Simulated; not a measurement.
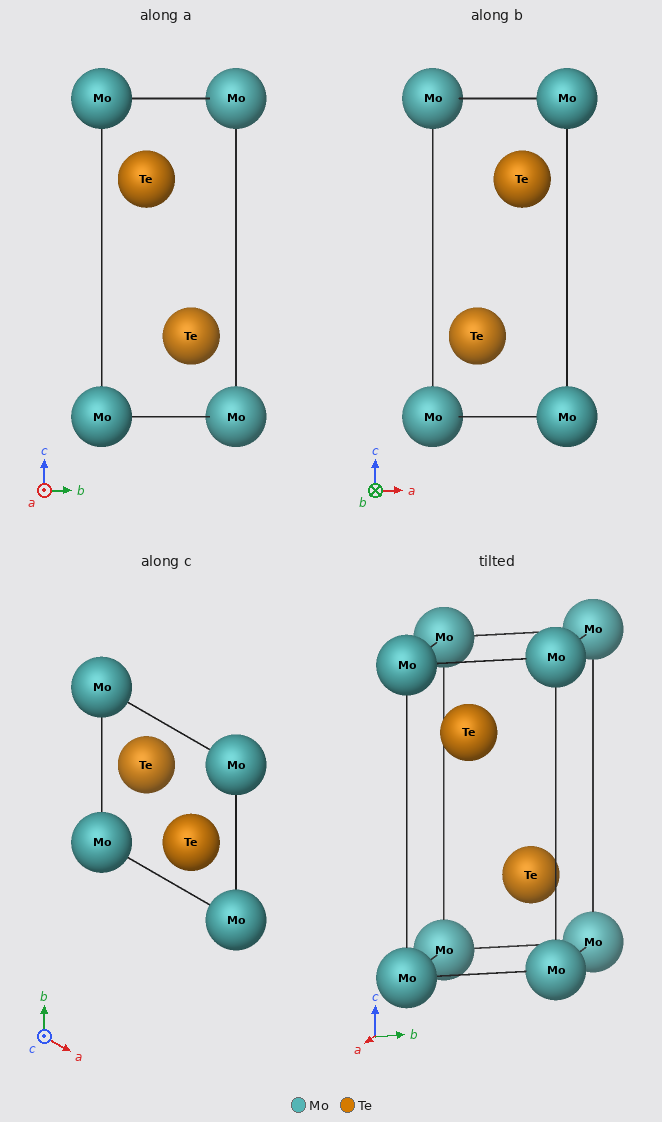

Crystal structure, spheres-only style, seen along the a axis, along the b axis, along the c axis and slightly off an axis. The wireframe shows the conventional unit cell.

Lattice parameters: a = 3.5192 Å, b = 3.5192 Å, c = 7.2140 Å, α = 90.000°, β = 90.000°, γ = 120.000°.

**Set out the cell and atoms as a CIF in P1 with every atom of the cell, with free fractional coordinates to two decimals.**

```cif
data_structure
_symmetry_space_group_name_H-M 'P 1'
_symmetry_Int_Tables_number 1
_cell_length_a 3.5192
_cell_length_b 3.5192
_cell_length_c 7.2140
_cell_angle_alpha 90.000
_cell_angle_beta 90.000
_cell_angle_gamma 120.000
_cell_volume 77.38
loop_
_atom_site_label
_atom_site_type_symbol
_atom_site_fract_x
_atom_site_fract_y
_atom_site_fract_z
_atom_site_occupancy
Mo1 Mo 0.00 0.00 0.00 1
Te1 Te 0.3333 0.6667 0.25 1
Te2 Te 0.6667 0.3333 0.75 1
```

Origin of the cell: a structure type filled with these elements by a generator (whether the compound takes this form wasn't checked). Earlier steps of the study may have refined or changed the cell and positions. A calculation with the program used it as input.

Time and hardware: the r2SCAN+rVV10 single point behind this (3 atoms in its input) took 10 s of wall time on 2 threads of AMD EPYC 7R13 (Zen 3), with a peak memory of 0.85 GiB. Command: `dft run input.yaml --threads 2 --pin off --max-ram 29491MiB --backend cpu --events-out ev --progress --plain --runs-dir out`. The host was shared, so the time is rough. The program was a development build.
